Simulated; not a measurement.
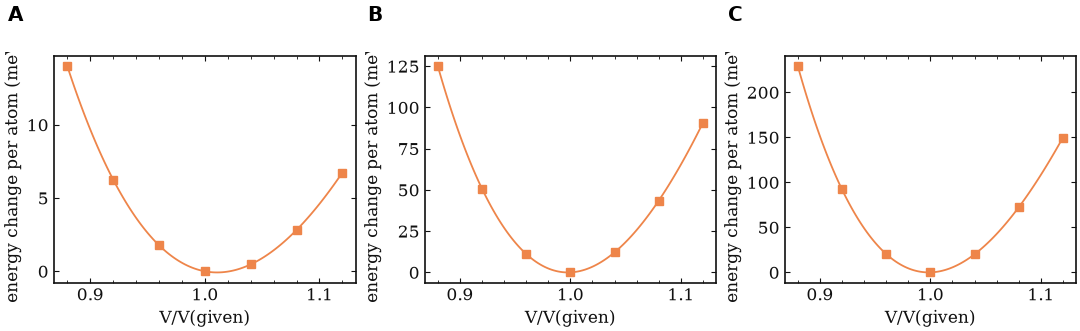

Each panel shows the energy change per atom against V/V(given) for one of these solids: Cs, Fm-3m (No. 225), 131.0 Å³/atom; Ru, Fm-3m (No. 225), 14.1 Å³/atom; V, P6_3/mmc (No. 194), 14.2 Å³/atom.

Method: plane-wave DFT, scalar-relativistic PAW made under PBE with cores redone for the functional, no dispersion; the given relaxed cell is scaled uniformly, energy at zero smearing counts from the unscaled cell, pressure at the given Fermi-Dirac smearing is positive in compression. Level: RPBE, no spin polarisation.

Q: Which panel belongs to which solid?

A: A is Cs (energy change per atom from 0.00 meV to 14.00 meV, V0 132.4 Å³/atom, B0 1.65 GPa); B is V (energy change per atom from 0 meV to 125 meV, V0 14.18 Å³/atom, B0 165 GPa); C is Ru (energy change per atom from 0 meV to 229 meV, V0 14.03 Å³/atom, B0 289 GPa).

Time and hardware: 21 timed runs behind this (RPBE equation of state) took 0.67 to 2.9 s of wall time each (median 1.2 s), on 2 threads of various AMD EPYC, Arm Neoverse and Intel Xeon processors. The hosts were shared, and the program was a development build.
